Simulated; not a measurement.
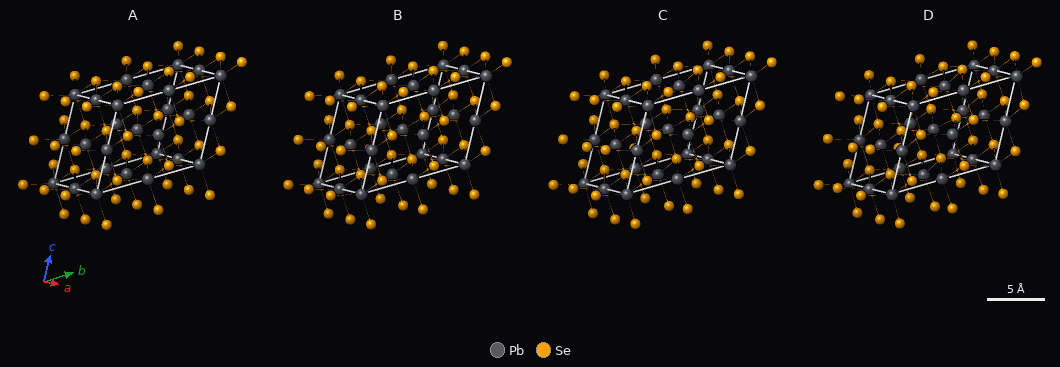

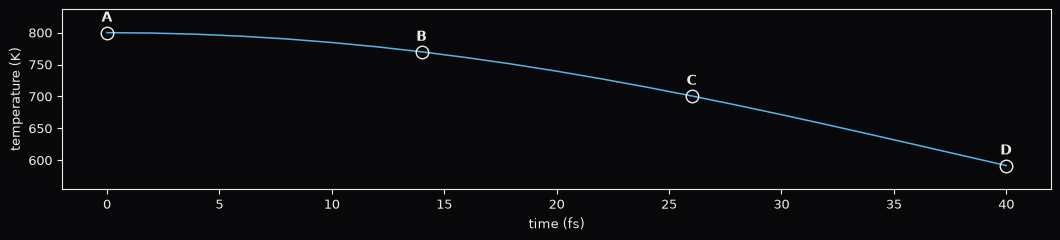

Molecular dynamics of a 16-atom cell of PbSe (built on the zincblende type), 40 fs long. Frames (A at 0 fs, B at 14 fs, C at 26 fs, D at 40 fs) and the history of the run. The picture is a ball-and-stick view of the reduced simulation cell, seen slightly off an axis. Bonds to atoms that aren't drawn are left out. Lengths and directions refer to the drawn axes.

All numbers below come from an electronic-structure code, DFT, PBEsol, plane waves, PAW. Settings: plane-wave cutoff 420 eV; k-point mesh 2 × 2 × 2; Fermi-Dirac smearing 0.069 eV; Nosé-Hoover thermostat (NVT); set temperature 800 K; time step 2 fs.

**What happens in this trajectory?**

Over the second half the temperature averages 669 K (spread ±47 K). The potential energy still changes at the end, so equilibrium isn't shown. The potential energy in the second half lies on average 16.1 meV per atom above the first frame. In the second half of the run the atoms are, in the root-mean-square, this far from where they began (common drift taken out): Se 0.14 Å, Pb 0.09 Å. The run lasts only 40 fs, too short to tell vibration from diffusion.

Cost: 4.8 min on 4 threads of Intel(R) Xeon(R) Processor @ 2.50GHz (Skylake/Cascade Lake), with other jobs on the host, peak memory 2.6 GiB.
